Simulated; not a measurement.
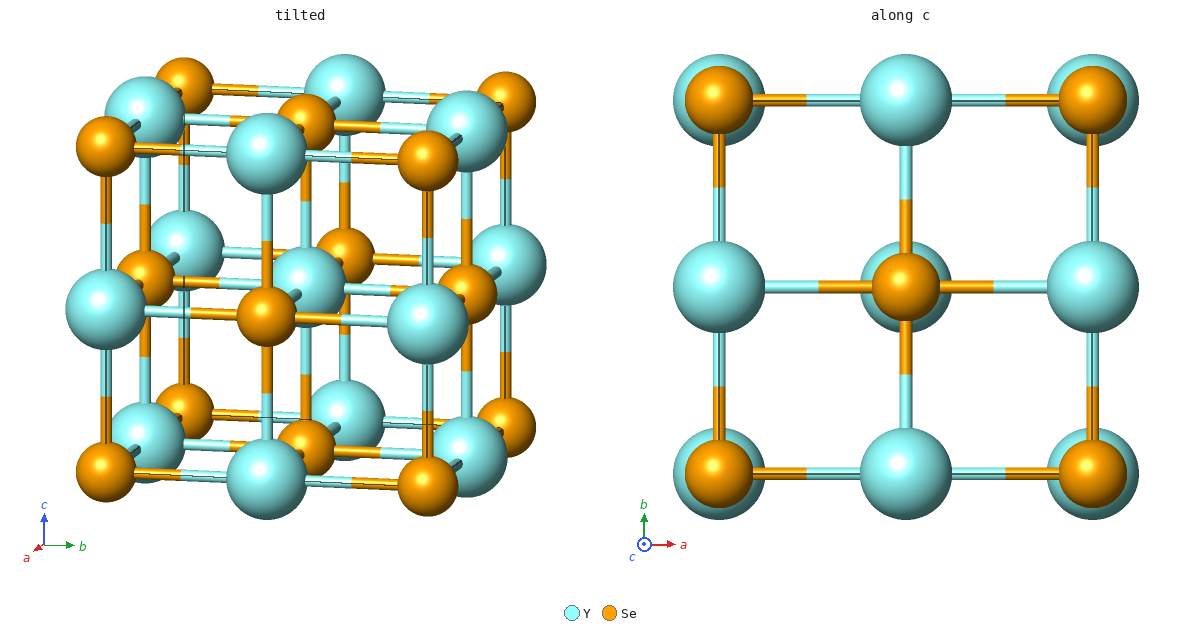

An orthographic ball-and-stick view of the structure, slightly off an axis and along the c axis. The parallelepiped is the conventional unit cell.

YSe, rock salt (NaCl type), space group Fm-3m (No. 225), a = 5.770 Å, b = 5.770 Å, c = 5.770 Å, α = 90.00°, β = 90.00°, γ = 90.00°. The structure comes from a structure type known for this compound. Earlier steps of the study may have refined or changed the cell and positions. The program was used for an electronic-structure calculation on it.

This one geometry was computed with an electronic-structure code (DFT, plane waves, PAW) at five levels of theory: PBE with spin-orbit coupling, PBE, PBEsol, LDA and r2SCAN.

### Which level gives the highest pressure at this volume, and what does that say about its equilibrium volume?

Highest: PBE with spin-orbit coupling (0.0 GPa), PBE (0.0 GPa) and r2SCAN (-0.4 GPa), which points to the largest equilibrium volume. Lowest, with the smallest volume: LDA (-5.4 GPa). Levels within 0.5 GPa of each other can't be told apart.

### How does the band gap change with the level of theory?

All levels give a metal.

### Collect the results in a table.

| level | cutoff (eV) | k-mesh of the run's cell | gap (eV) | pressure (GPa) |
| --- | --- | --- | --- | --- |
| PBE with spin-orbit coupling | 420 | 10×10×10 | metal | 0.0 |
| PBE | 420 | 10×10×10 | metal | 0.0 |
| PBEsol | 420 | 10×10×10 | metal | -3.3 |
| LDA | 420 | 10×10×10 | metal | -5.4 |
| r2SCAN | 500 | 10×10×10 | metal | -0.4 |

Gaps are taken on the k-mesh, the band path or extra points of each run.

Wall time of the runs with 2 atoms in the input: PBEsol single point, 2.4 s; LDA single point, 2.4 s; r2SCAN single point, 5.1 s; PBE single point with spin-orbit coupling, 13 s; PBE single point, 14 s. They ran on 2 threads of Intel Xeon at 2.7 GHz. Launch command: `dft run input.yaml --threads 2 --pin off --max-ram 2662MiB --backend cpu --events-out ev --progress --plain --runs-dir out`. Each time covers all that its run computed. The hosts were shared, so the times are rough. The program was a development build.
